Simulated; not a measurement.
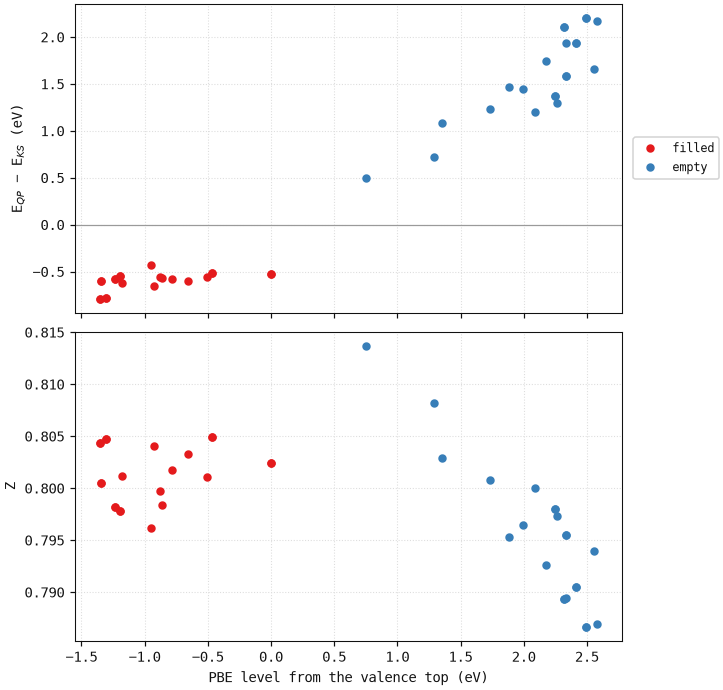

Quasiparticle corrections against the Kohn-Sham levels, at the k points for which they were computed, with the renormalisation factor Z below.

Structure: ThSeO, space group P4/nmm, 6 atoms in the cell, PbFCl type.

Method: G0W0 on DFT PBE, scalar-relativistic, plane waves, PAW, Godby-Needs plasmon pole, no spin polarisation, 4×4×2 k mesh.

### What are the Kohn-Sham and quasiparticle gaps on the mesh?

The gap on the mesh goes from 0.75 eV in PBE to 1.78 eV, an opening of 1.03 eV.

### What is Z at the band edges?

Z is 0.80 at the valence top and 0.81 at the conduction bottom.

### Would a rigid shift of the empty bands (a scissor) do within 3 eV of the edges?

A rigid shift fails: within 3 eV of the edges the corrections spread by 0.4 eV among the filled and 1.7 eV among the empty levels.

### How is the correction shared between the two band edges?

The valence top moves by −0.53 eV and the conduction bottom by +0.50 eV.

These values hold for 431 empty bands and a screening cutoff of 140 eV on this mesh, not for the basis limit. Spin-orbit coupling is left out, which matters for Th.

The run behind this (6 atoms in its input) took 1.9 min (wall time) on 8 threads of Arm Neoverse V1, with a peak memory of 3 GiB. Command: `dft run input.yaml --threads 8 --pin off --max-ram 12288MiB --backend cpu --events-out ev --progress --plain --runs-dir out`. The host was shared, and the program was a development build.
